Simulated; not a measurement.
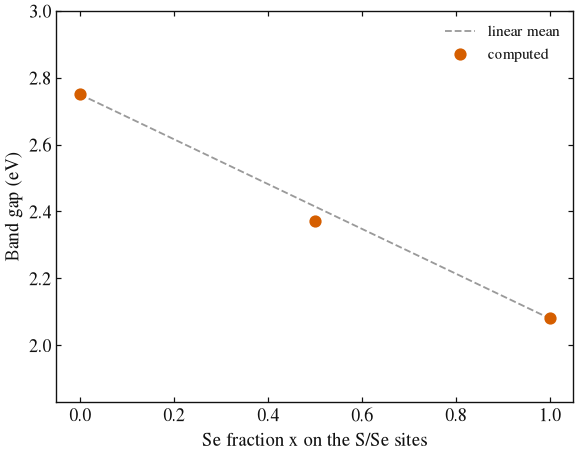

Band gap against composition for ordered alloys between CdS (x = 0) and CdSe (x = 1) on the zincblende lattice, each cell relaxed with r2SCAN. Gaps are the smallest over the k points computed, and direct or indirect in the zone of each ordered cell. PBE0, built-in PAW set, no spin polarisation, no spin-orbit coupling.

How large is the bowing?

Answer. With b = (linear mean − gap)/[x(1 − x)], the cells give 0.2 eV for Cd$_{2}$SeS (CuAu order).

| cell | x | atoms | space group | volume (Å³/atom) | gap (eV) | kind |
| --- | --- | --- | --- | --- | --- | --- |
| CdS | 0.00 | 2 | F-43m | 25.39 | 2.75 | direct |
| Cd$_{2}$SeS | 0.50 | 4 | P-4m2 (CuAu order) | 27.07 | 2.37 | direct |
| CdSe | 1.00 | 2 | F-43m | 28.87 | 2.08 | direct |

The end compounds differ by 4.4 % in lattice parameter (cube root of the volume). Small ordered cells aren't random alloys; their gaps depend on the ordering. The PAW data sets were made with another functional. CdS and Cd$_{2}$SeS: the k mesh is thin for exact exchange. Cd$_{2}$SeS and CdSe: spin-orbit coupling is left out, which matters for Se. The usual form of CdS is wurtzite, though both occur. Cd$_{2}$SeS: the cell was built by a generator and needn't be a form met in nature. The usual form of CdSe is wurtzite, though both occur.

Cost: 3 timed runs behind this (PBE0 single point; inputs of 2 to 4 atoms) took 41 s to 2.1 min of wall time each, on 2 threads of Arm Neoverse V1 or Arm Neoverse V2. Launch command: `dft run input.yaml --threads 2 --pin off --max-ram 2211MiB --backend cpu --events-out ev --progress --plain --runs-dir out`. The hosts were shared with other jobs. The program was a development build.
